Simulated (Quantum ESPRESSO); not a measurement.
**Run report: CuO, single-point calculation (part 2 of 2)**

Continued. System: CuO (2 atoms in the cell). Method: Kohn-Sham DFT of a periodic cell, PBE, SSSP 1.3 efficiency PBE, no spin polarisation (Quantum ESPRESSO 7.5); cutoff 748.31 eV, 11×11×10 k-mesh, fermi-dirac of 0.05 eV. The structure was built on a prototype by a generator; it need not be a known phase. The volume is scaled by 1.04.

Geometry of the input (Å; fractional positions):
```
2.8736  0.0000  0.0000
-1.4368  2.4887  0.0000
0.0000  0.0000  2.8045
Cu 0.0000  0.0000  0.0000
O  0.6667  0.3333  0.5000
```

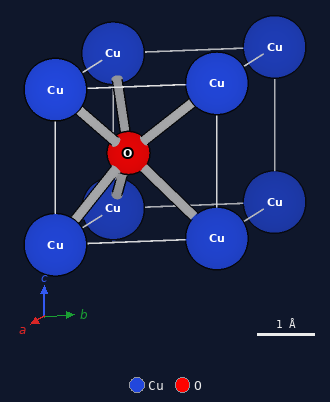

The input geometry (ball-and-stick view of the cell of the calculation, seen slightly off an axis).

What the program printed, continued:
```
          k = 0.0000 0.3149 0.1025 (   936 PWs)   bands (ev):

    -8.8303   4.1874   5.6979   6.3297   6.8082   7.6952   8.1523   8.8754
     8.9287  13.6106  20.6489  24.4946  26.1540  26.6849  32.7547

          k = 0.0000 0.3149 0.2049 (   940 PWs)   bands (ev):

    -8.6681   4.2951   5.0748   6.1656   6.9797   7.6782   8.0125   8.7581
     9.1515  14.4062  20.5730  23.3414  25.9730  26.8069  32.7724

          k = 0.0000 0.3149 0.3074 (   934 PWs)   bands (ev):

    -8.4550   3.8698   4.9712   5.9770   7.1049   7.7038   7.9208   8.6715
     9.4355  15.1310  20.2526  22.5869  25.6850  26.6654  32.0680

          k = 0.0000 0.3149 0.4099 (   939 PWs)   bands (ev):

    -8.2707   3.2859   5.1789   5.8358   7.1568   7.7420   8.0217   8.5306
     9.6392  15.5694  19.7442  22.6446  25.4071  25.9105  32.1281

          k = 0.0000 0.3149-0.5123 (   932 PWs)   bands (ev):

    -8.1971   3.0576   5.2712   5.7843   7.1719   7.7592   8.1651   8.3869
     9.7128  15.7045  19.5166  22.8696  25.2921  25.4082  32.2760

          k = 0.0000 0.4199 0.0000 (   935 PWs)   bands (ev):

    -8.5893   3.3590   5.8062   6.5804   6.7047   7.6938   8.1529   8.4843
     9.4686  14.2657  19.1387  24.8264  26.2062  26.6422  32.2930

          k = 0.0000 0.4199 0.1025 (   930 PWs)   bands (ev):

    -8.5381   3.4488   5.6010   6.4199   6.8042   7.7561   8.1024   8.6363
     9.2613  14.6164  19.0305  24.6753  26.0269  26.1233  33.0466

          k = 0.0000 0.4199 0.2049 (   933 PWs)   bands (ev):

    -8.3999   3.6767   5.1108   6.1056   6.9953   7.8423   7.9623   8.9481
     9.0095  15.2480  18.8410  23.8093  25.5418  25.8435  32.3005

          k = 0.0000 0.4199 0.3074 (   930 PWs)   bands (ev):

    -8.2198   3.8557   4.6288   5.8150   7.1677   7.8832   7.9043   8.7380
     9.4274  15.4738  19.0116  22.7839  24.9218  25.5458  31.6993

          k = 0.0000 0.4199 0.4099 (   932 PWs)   bands (ev):

    -8.0657   3.6632   4.5860   5.6210   7.2860   7.9436   7.9935   8.5244
     9.7440  15.2376  19.7198  21.9055  24.4113  24.9297  31.9296

          k = 0.0000 0.4199-0.5123 (   934 PWs)   bands (ev):

    -8.0046   3.5123   4.6483   5.5535   7.3356   7.9574   8.1890   8.3058
     9.8618  15.0768  20.3522  21.3012  24.2151  24.6164  32.1606

          k = 0.0000 0.5249 0.0000 (   944 PWs)   bands (ev):

    -8.3981   2.9239   5.6984   6.6676   6.7086   7.6779   8.1979   8.3137
     9.6744  15.0861  18.0787  24.6260  26.1575  26.5596  32.9034

          k = 0.0000 0.5249 0.1025 (   938 PWs)   bands (ev):

    -8.3527   3.0223   5.5385   6.4644   6.7803   7.8448   8.1310   8.4548
     9.4567  15.4664  17.8492  24.6054  25.9119  25.9753  33.0718

          k = 0.0000 0.5249 0.2049 (   931 PWs)   bands (ev):

    -8.2305   3.2842   5.1412   6.0607   7.0165   7.9647   7.9863   8.8910
     9.0932  16.0602  17.4911  24.0490  25.2748  25.4337  31.9473

          k = 0.0000 0.5249 0.3074 (   927 PWs)   bands (ev):

    -8.0721   3.6029   4.6501   5.7199   7.2644   7.8703   8.0431   8.8155
     9.4047  15.5947  18.1584  23.0255  24.5005  25.1045  31.4858

          k = 0.0000 0.5249 0.4099 (   928 PWs)   bands (ev):

    -7.9372   3.7821   4.3179   5.5009   7.4899   7.9619   8.0712   8.5472
     9.7953  14.8329  19.3386  21.8829  23.8836  24.6499  31.8287

          k = 0.0000 0.5249-0.5123 (   922 PWs)   bands (ev):

    -7.8840   3.7655   4.2725   5.4258   7.6014   8.0803   8.1533   8.2947
     9.9412  14.5157  20.5804  20.6554  23.6497  24.4514  32.1093

          k = 0.0909 0.1575 0.0000 (   935 PWs)   bands (ev):

    -9.2618   5.2445   6.1593   6.4335   6.5553   7.7529   8.4580   8.5094
     9.0789  11.8264  23.0802  24.6748  26.0372  27.2448  32.3824

          k = 0.0909 0.1575 0.1025 (   937 PWs)   bands (ev):

    -9.1921   5.2779   5.7635   6.1740   6.8677   7.6815   8.2092   8.6802
     9.1530  12.2728  23.1335  24.1194  25.8457  27.9171  32.4950

          k = 0.0909 0.1575 0.2049 (   938 PWs)   bands (ev):

    -9.0020   4.5706   5.5687   6.1888   7.0824   7.5559   7.9542   8.8113
     9.2917  13.2537  22.2426  23.8129  26.0872  29.0647  31.6655

          k = 0.0909 0.1575 0.3074 (   942 PWs)   bands (ev):

    -8.7496   3.5032   5.7909   6.1813   7.1947   7.4918   7.8811   8.8429
     9.4018  14.3670  20.5082  24.4287  26.5387  29.5757  30.9847

          k = 0.0909 0.1575 0.4099 (   940 PWs)   bands (ev):

    -8.5284   2.7266   5.9618   6.1637   7.2082   7.4987   7.9948   8.7833
     9.4568  15.4697  18.9072  25.3136  26.9305  28.3551  31.8186

          k = 0.0909 0.1575-0.5123 (   934 PWs)   bands (ev):

    -8.4392   2.4432   6.0097   6.1651   7.2100   7.5123   8.0791   8.7310
     9.4709  16.1690  18.0203  25.9996  27.0830  27.4892  32.3438

          k = 0.0909 0.2624 0.0000 (   932 PWs)   bands (ev):

    -9.0015   4.4814   6.1258   6.2355   6.7029   7.7165   8.2144   8.8242
     8.9339  12.8926  21.4125  24.5309  26.4098  26.9686  32.5016

          k = 0.0909 0.2624 0.1025 (   939 PWs)   bands (ev):

    -8.9386   4.5494   5.7081   6.2158   6.8474   7.6600   8.2360   8.7038
     9.0027  13.2846  21.4601  24.3509  25.2949  27.9492  32.3117

          k = 0.0909 0.2624 0.2049 (   934 PWs)   bands (ev):

    -8.7679   4.5393   5.0835   6.1233   7.0194   7.6117   8.1026   8.6150
     9.2173  14.1164  21.4888  23.0724  25.2186  28.5634  31.3194

          k = 0.0909 0.2624 0.3074 (   936 PWs)   bands (ev):

    -8.5428   3.7925   5.2056   6.0054   7.1200   7.6367   7.9763   8.6036
     9.4387  14.9611  20.7203  22.6435  25.4648  27.8102  31.5966

          k = 0.0909 0.2624 0.4099 (   940 PWs)   bands (ev):

    -8.3473   3.1265   5.4156   5.9335   7.1405   7.6851   8.0437   8.5128
     9.5931  15.6210  19.6214  23.1199  25.6237  26.5369  32.5736

          k = 0.0909 0.2624-0.5123 (   950 PWs)   bands (ev):

    -8.2690   2.8776   5.4845   5.9233   7.1409   7.7072   8.1453   8.4160
     9.6477  15.9017  19.1520  23.4946  25.6771  25.8738  33.3235

          k = 0.0909 0.3674 0.0000 (   932 PWs)   bands (ev):

    -8.6975   3.7210   5.8863   6.2627   6.8510   7.6762   8.0834   8.5537
     9.3573  13.9997  19.8822  24.1047  26.7686  26.8971  32.2713

          k = 0.0909 0.3674 0.1025 (   932 PWs)   bands (ev):

    -8.6431   3.8075   5.6212   6.2045   6.9085   7.6781   8.1162   8.6340
     9.1894  14.3328  19.8473  24.1916  25.2314  27.6836  32.2709

          k = 0.0909 0.3674 0.2049 (   933 PWs)   bands (ev):

    -8.4959   4.0132   5.0468   6.0080   7.0300   7.7397   8.0651   8.6801
     9.1539  14.9735  19.7779  23.5285  24.4920  27.3653  31.9144

          k = 0.0909 0.3674 0.3074 (   933 PWs)   bands (ev):

    -8.3036   3.9877   4.6732   5.8042   7.1373   7.8275   7.9799   8.5849
     9.4437  15.4005  19.8011  22.3667  24.6152  26.2790  32.2404

          k = 0.0909 0.3674 0.4099 (   934 PWs)   bands (ev):

    -8.1384   3.5512   4.7972   5.6931   7.1873   7.9024   8.0396   8.4401
     9.7040  15.4650  20.0198  21.6888  24.6112  25.2534  32.8609

          k = 0.0909 0.3674-0.5123 (   928 PWs)   bands (ev):

    -8.0727   3.3555   4.8667   5.6701   7.2012   7.9329   8.1986   8.2610
     9.8041  15.4251  20.1955  21.4410  24.6071  24.8159  33.1379

          k = 0.0909 0.4724 0.0000 (   930 PWs)   bands (ev):

    -8.4480   3.1671   5.7395   6.2251   6.9710   7.6452   8.0934   8.3328
     9.6445  15.0414  18.5993  23.6693  26.6930  27.1689  32.6066

          k = 0.0909 0.4724 0.1025 (   932 PWs)   bands (ev):

    -8.4009   3.2629   5.5504   6.1512   6.9476   7.7685   8.1075   8.4212
     9.4452  15.3465  18.4583  23.7505  25.6240  27.1913  32.6898

          k = 0.0909 0.4724 0.2049 (   931 PWs)   bands (ev):

    -8.2742   3.5132   5.1106   5.8899   7.0626   7.8752   8.0562   8.7098
     9.1801  15.8094  18.2515  23.7938  24.3001  26.4052  32.3159

          k = 0.0909 0.4724 0.3074 (   931 PWs)   bands (ev):

    -8.1096   3.7863   4.6028   5.6431   7.2306   7.8815   8.0611   8.6932
     9.4140  15.6381  18.5865  22.8199  24.0541  25.3997  32.3799

          k = 0.0909 0.4724 0.4099 (   927 PWs)   bands (ev):

    -7.9693   3.8041   4.3715   5.5171   7.3584   7.9650   8.1151   8.4911
     9.7642  15.0883  19.4131  21.6609  23.9545  24.7107  32.7753

          k = 0.0909 0.4724-0.5123 (   928 PWs)   bands (ev):

    -7.9139   3.7029   4.3804   5.4879   7.4112   8.0673   8.2169   8.2738
     9.9047  14.8289  20.2029  20.7623  23.9322  24.4479  33.0066

          k = 0.0909 0.5774 0.0000 (   936 PWs)   bands (ev):

    -8.3505   2.9637   5.6904   6.1970   7.0213   7.6335   8.1498   8.2132
     9.7458  15.6143  17.9478  23.4912  26.6848  27.2241  32.9529

          k = 0.0909 0.5774 0.1025 (   929 PWs)   bands (ev):

    -8.3064   3.0626   5.5247   6.1214   6.9530   7.8452   8.1314   8.2973
     9.5433  15.9725  17.6982  23.5692  25.8690  26.9037  32.8505

          k = 0.0909 0.5774 0.2049 (   926 PWs)   bands (ev):

    -8.1879   3.3238   5.1358   5.8390   7.0735   7.9376   8.0750   8.6841
     9.2224  16.4644  17.3333  23.6784  24.5287  26.0122  32.3800

          k = 0.0909 0.5774 0.3074 (   930 PWs)   bands (ev):

    -8.0345   3.6371   4.6456   5.5804   7.2851   7.8796   8.1140   8.7671
     9.3888  15.7098  18.1095  23.0122  23.8431  25.1547  32.3633

          k = 0.0909 0.5774 0.4099 (   930 PWs)   bands (ev):

    -7.9040   3.8246   4.2775   5.4529   7.4722   7.9482   8.1632   8.5424
     9.7801  14.8680  19.1027  21.7268  23.7288  24.6333  32.7267

          k = 0.0909 0.5774-0.5123 (   926 PWs)   bands (ev):

    -7.8525   3.8229   4.1980   5.4225   7.5559   8.0677   8.2113   8.3428
     9.9388  14.5271  19.8098  20.8886  23.7016  24.4360  32.9639

          k = 0.1818 0.3149 0.0000 (   925 PWs)   bands (ev):

    -8.7378   3.9349   5.9244   6.0627   6.9052   7.6539   8.0256   8.5668
     9.3229  13.9674  20.3413  23.5382  26.8532  27.2741  32.6982

          k = 0.1818 0.3149 0.1025 (   929 PWs)   bands (ev):

    -8.6822   4.0249   5.5938   6.0549   6.9762   7.6209   8.1333   8.5778
     9.1856  14.2818  20.3679  23.6434  25.0349  28.8070  31.2293

          k = 0.1818 0.3149 0.2049 (   931 PWs)   bands (ev):

    -8.5317   4.2415   4.9564   5.9089   7.0682   7.6961   8.2079   8.4610
     9.2015  14.9018  20.4466  23.0638  24.0574  28.4634  30.9284

          k = 0.1818 0.3149 0.3074 (   931 PWs)   bands (ev):

    -8.3348   4.0496   4.7066   5.7601   7.1340   7.8140   8.1076   8.4024
     9.4542  15.3806  20.5155  21.7667  24.3739  26.7032  32.2854

          k = 0.1818 0.3149 0.4099 (   943 PWs)   bands (ev):

    -8.1653   3.5079   4.8863   5.7238   7.1473   7.8980   8.1064   8.3317
     9.6872  15.5704  20.3319  21.3312  24.6230  25.4185  33.5279

          k = 0.1818 0.3149-0.5123 (   940 PWs)   bands (ev):

    -8.0979   3.2950   4.9428   5.7461   7.1409   7.9433   8.2031   8.2064
     9.7789  15.5960  20.1743  21.3370  24.7444  24.9075  34.0741

          k = 0.1818 0.4199 0.0000 (   938 PWs)   bands (ev):

    -8.4802   3.5047   5.7610   5.7814   7.1277   7.5891   7.9239   8.3417
     9.6439  15.1757  19.3115  22.5067  26.8995  28.2812  32.3672

          k = 0.1818 0.4199 0.1025 (   930 PWs)   bands (ev):

    -8.4320   3.6029   5.4810   5.7960   7.1169   7.6451   8.0598   8.3604
     9.4655  15.3994  19.2722  22.5918  25.5202  28.7746  31.2101

          k = 0.1818 0.4199 0.2049 (   930 PWs)   bands (ev):

    -8.3021   3.8570   4.9904   5.6223   7.1441   7.8084   8.1756   8.4449
     9.2521  15.7374  19.1996  22.7044  24.0149  27.3017  32.0205

          k = 0.1818 0.4199 0.3074 (   926 PWs)   bands (ev):

    -8.1332   4.0916   4.4642   5.4889   7.2133   7.9106   8.1798   8.4484
     9.4244  15.7154  19.2199  22.1540  23.6918  25.7312  33.2604

          k = 0.1818 0.4199 0.4099 (   929 PWs)   bands (ev):

    -7.9891   3.8321   4.4267   5.5150   7.2531   7.9616   8.1758   8.4026
     9.7326  15.3958  19.3829  21.3620  23.9550  24.7851  34.2698

          k = 0.1818 0.4199-0.5123 (   930 PWs)   bands (ev):

    -7.9321   3.6613   4.4585   5.5687   7.2590   8.0708   8.0833   8.3891
     9.8695  15.2162  19.5166  20.9851  24.1514  24.4290  34.6395

          k = 0.1818 0.5249 0.0000 (   933 PWs)   bands (ev):

    -8.3191   3.2704   5.5314   5.7098   7.2707   7.5487   7.9536   8.1518
     9.8226  16.3139  18.3147  21.8921  27.0268  28.8619  32.3478

          k = 0.1818 0.5249 0.1025 (   936 PWs)   bands (ev):

    -8.2758   3.3691   5.4034   5.6134   7.1665   7.7836   8.0409   8.1494
     9.6399  16.5088  18.1743  22.0251  25.9768  28.1369  32.1617

          k = 0.1818 0.5249 0.2049 (   927 PWs)   bands (ev):

    -8.1591   3.6206   5.0790   5.3696   7.1926   7.9100   8.1106   8.4534
     9.3269  16.5920  18.0241  22.4050  24.3372  26.5502  32.9255

          k = 0.1818 0.5249 0.3074 (   924 PWs)   bands (ev):

    -8.0081   3.8804   4.5823   5.2856   7.3009   7.9079   8.1355   8.7075
     9.3567  15.9670  18.2358  22.6207  23.2279  25.3193  33.8280

          k = 0.1818 0.5249 0.4099 (   924 PWs)   bands (ev):

    -7.8798   3.9418   4.2283   5.3820   7.3870   7.9345   8.1358   8.6596
     9.7307  15.2121  18.4458  21.7072  23.6126  24.6558  34.5803

          k = 0.1818 0.5249-0.5123 (   924 PWs)   bands (ev):

    -7.8291   3.8591   4.1742   5.4588   7.4184   8.0352   8.0513   8.6270
     9.9122  14.8884  18.5181  21.3144  23.8578  24.4196  34.8106

          k = 0.2727 0.4724 0.0000 (   944 PWs)   bands (ev):

    -8.3086   3.5250   5.1314   5.7231   7.4057   7.5062   7.8196   8.1339
     9.8550  16.5773  18.8764  20.9185  27.2469  29.9511  31.7412

          k = 0.2727 0.4724 0.1025 (   931 PWs)   bands (ev):

    -8.2654   3.6298   5.0542   5.5724   7.2932   7.6909   7.9752   8.1302
     9.6793  16.6603  18.8093  21.0825  26.0162  28.9233  31.4826

          k = 0.2727 0.4724 0.2049 (   927 PWs)   bands (ev):

    -8.1492   3.8918   4.8616   5.2155   7.2686   7.8728   8.1023   8.3805
     9.3634  16.6026  18.6101  21.6198  24.2870  26.8528  32.8337

          k = 0.2727 0.4724 0.3074 (   925 PWs)   bands (ev):

    -7.9989   4.1252   4.4558   5.1163   7.3131   7.9342   8.0965   8.7085
     9.3382  16.1208  18.2987  22.2276  23.1759  25.4335  33.8892

          k = 0.2727 0.4724 0.4099 (   925 PWs)   bands (ev):

    -7.8710   4.0356   4.1788   5.3427   7.3521   7.9245   8.0825   8.7463
     9.7032  15.4974  17.9676  21.7953  23.5673  24.6798  34.3464

          k = 0.2727 0.4724-0.5123 (   928 PWs)   bands (ev):

    -7.8206   3.8708   4.1729   5.4827   7.3612   7.9425   8.0457   8.7443
     9.8988  15.2126  17.8153  21.5331  23.9143  24.4139  34.3637

          k = 0.2727 0.5774 0.0000 (   938 PWs)   bands (ev):

    -8.2432   3.6209   4.7978   5.7056   7.4725   7.5389   7.8576   7.9587
     9.9319  17.7073  18.3239  20.1340  27.4892  30.8889  31.0617

          k = 0.2727 0.5774 0.1025 (   936 PWs)   bands (ev):

    -8.2020   3.7317   4.7467   5.5373   7.3453   7.8430   7.8880   7.9842
     9.7597  17.6712  18.2446  20.4017  26.2907  28.6189  32.4766

          k = 0.2727 0.5774 0.2049 (   929 PWs)   bands (ev):

    -8.0911   3.9920   4.6840   5.0973   7.3298   7.9352   7.9801   8.3985
     9.4155  17.2478  18.0651  21.2411  24.4060  26.6733  33.3385

          k = 0.2727 0.5774 0.3074 (   923 PWs)   bands (ev):

    -7.9478   4.1213   4.5551   4.8846   7.3688   7.9270   8.0267   8.9340
     9.2310  16.4568  17.6949  22.3574  22.9466  25.3983  34.0082

          k = 0.2727 0.5774 0.4099 (   921 PWs)   bands (ev):

    -7.8261   4.0578   4.1465   5.2662   7.4071   7.8981   8.0323   8.9441
     9.6634  15.6730  17.2474  21.9728  23.4383  24.7258  34.2003

          k = 0.2727 0.5774-0.5123 (   930 PWs)   bands (ev):

    -7.7781   3.9414   4.0712   5.4473   7.4214   7.8910   8.0164   8.9178
     9.9059  15.3339  17.0393  21.6934  23.8389  24.5130  34.1437

     the Fermi energy is     9.4320 ev

!    total energy              =    -254.64868648 Ry
     total all-electron energy =     -3460.375345 Ry
     estimated scf accuracy    <          1.9E-11 Ry
     smearing contrib. (-TS)   =      -0.00180003 Ry
     internal energy E=F+TS    =    -254.64688645 Ry

     The total energy is F=E-TS. E is the sum of the following terms:
     one-electron contribution =     -36.22237058 Ry
     hartree contribution      =      38.55038301 Ry
     xc contribution           =     -51.93066137 Ry
     ewald contribution        =    -105.68235774 Ry
     one-center paw contrib.   =     -99.36187977 Ry

     convergence has been achieved in  11 iterations

     Forces acting on atoms (cartesian axes, Ry/au):

     atom    1 type  1   force =     0.00000000    0.00000000    0.00000000
     atom    2 type  2   force =     0.00000000    0.00000000    0.00000000

     Total force =     0.000000     Total SCF correction =     0.000000

     Computing stress (Cartesian axis) and pressure

          total   stress  (Ry/bohr**3)                   (kbar)     P=      -69.26
  -0.00021497   0.00000000   0.00000000          -31.62        0.00        0.00
   0.00000000  -0.00021497   0.00000000            0.00      -31.62        0.00
   0.00000000   0.00000000  -0.00098254            0.00        0.00     -144.54

=------------------------------------------------------------------------------=
   JOB DONE.
=------------------------------------------------------------------------------=
```

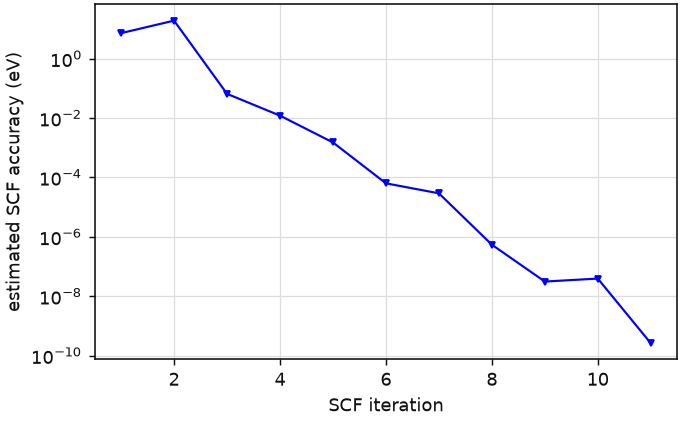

Convergence of the self-consistent field: estimated SCF accuracy against the iteration. The field takes 11 iterations in all.

Summary:

```csv
quantity,value
outcome,converged
space group (tolerance 0.01 Å),P-6m2 (187)
electrons treated,17
free energy,−3464.6719 eV
Fermi energy,9.432 eV
gap on the k-point mesh,none (metallic)
pressure,−6.93 GPa
largest force (length of the vector),under 0.001 eV/Å
hardware,"1 thread of Intel Xeon @ 2.70GHz, 189 GiB of memory available, shared host"
wall time,21 s
peak memory,0.14 GiB
```

Notes:

The run has no spin polarisation, so a magnetic state may lie lower.
